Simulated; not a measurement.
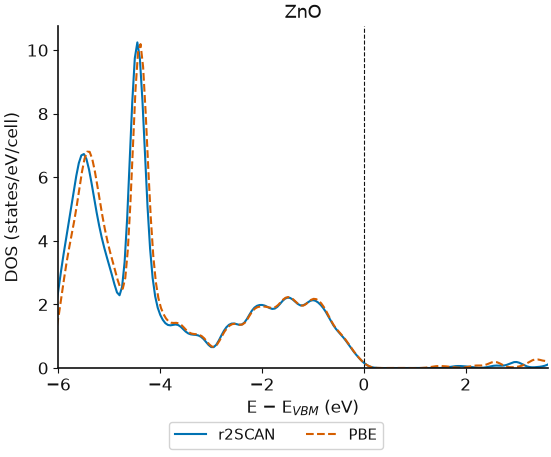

Total densities of states of ZnO, space group I-4m2, 2 atoms in the cell, zincblende type, uniaxial (z) strain +4.0%, by two methods on the same cell. The curves are built from the levels of the k mesh with Gaussians 0.3 eV wide, which also blur the band edges. Each is counted from its own valence-band top.

Question: What changes from one method to the other?

Answer: r2SCAN gives a gap of 1.04 eV and PBE gives a gap of 0.61 eV.

Settings. r2SCAN: DFT, r2SCAN, plane waves, PAW, no spin polarisation, 10×10×10 k mesh, 500 eV cutoff. PBE: DFT, PBE, plane waves, PAW, no spin polarisation, 10×10×10 k mesh, 420 eV cutoff, Fermi-Dirac smearing of 0.02 eV.

Wall times with 2 atoms in the input: PBE single point, 2.9 s; r2SCAN single point, 5.2 s. They ran on 2 threads (processor not recorded). This isn't a like-for-like benchmark. The program was a development build.
